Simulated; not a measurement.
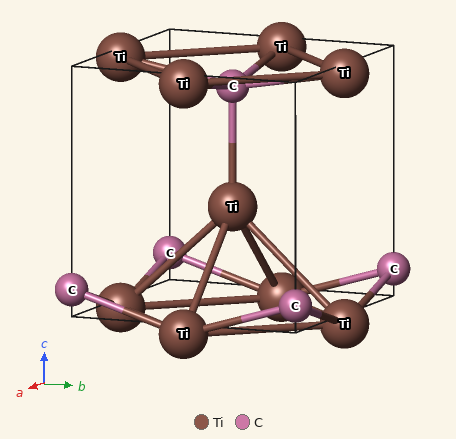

A ball-and-stick picture of a crystal structure, seen slightly off an axis. The conventional unit cell is drawn as a box. Cell: a = 4.10 Å, b = 4.10 Å, c = 4.26 Å, α = 90.00°, β = 90.00°, γ = 90.00°.

The structure comes from a random cell made by a generator, so it need not be a real form of the compound. Earlier steps of the study, as a rule a relaxation of our own, may have changed the cell and positions, so they can lie some per cent off the listed ones. It was run through an electronic-structure code as a DFT input.

> Explain the picture.

The material is Ti$_{3}$C$_{2}$. The atoms follow space group P4mm (No. 99); the Bravais lattice is primitive tetragonal. Content of the cell: 3 Ti, 2 C (Z = 1). Neighbours within bonding distance: Ti 6 to 10 (mean 8.7) and C 4 to 6 (mean 5.0). Not all metal-metal contacts are counted.

The calculation used DFT PBE, scalar-relativistic, plane waves, PAW, with a kinetic-energy cutoff of 420 eV, the zone sampled with 10×10×10 points, Gaussian smearing of 0.1 eV, no spin polarisation.

> What does the calculation say: metal or gapped?

A metal: bands cross the Fermi level.

> What are the atomic charges by Bader's partition?

Ti +1.06 to +1.35 e; C -2.11 to -1.65 e.

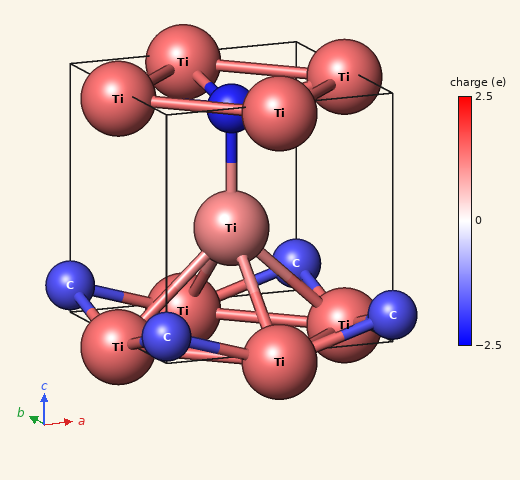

The atoms coloured by those charges. The run's cell of 5 atoms is drawn.

> Are forces and stress small enough to call this relaxed?

Yes. All forces vanish to within 0.01 eV/Å. The pressure is 0.0 GPa, close to zero.

Time and hardware: the PBE single point behind this (5 atoms in its input) took 69 s on one thread of AMD EPYC 9R45 (Zen 5), with a peak memory of 0.61 GiB. Command: `dft run input.yaml --threads 1 --pin off --max-ram 2560MiB --backend cpu --events-out ev --progress --plain --runs-dir out`. The host was shared, and the program was a development build.
